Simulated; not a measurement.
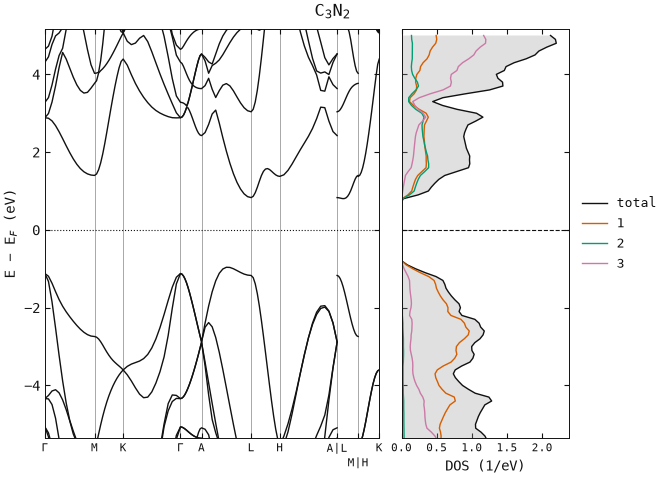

Band structure and density of states. Energies are counted from the Fermi level. The partial curves are projected on Löwdin-orthogonalised atomic shells.

System: C₃N₂, space group P-3m1 (No. 164), 5 atoms in the cell; a = 2.53 Å, b = 2.53 Å, c = 5.16 Å, α = 90.00°, β = 90.00°, γ = 120.00°.

Method: DFT PBE, scalar-relativistic, plane waves, PAW, no spin polarisation, 12×12×6 k mesh, 420 eV cutoff, Gaussian smearing of 0.02 eV.

Q: Assign each number in the legend. The candidates: C 2p, C 2s, N 2p.

A: 1 is N 2p; 2 is C 2s; 3 is C 2p.

Q: Metal, semiconductor or insulator, and what is the gap?

A: The material is gapped. The gap along this path is 1.77 eV and indirect, from the valence-band top between A and L to the conduction-band bottom between L and M; the smallest direct gap is 2.00 eV, at L. Points of the k mesh off the path narrow it to 1.61 eV.

The structure is an invented one, so it need not be a known or stable phase.

The PBE single point behind this (5 atoms in its input) needed 55 s of wall time on one thread of Arm Neoverse V1, with a peak memory of 0.34 GiB. The host was shared with other jobs. The program was a development build.
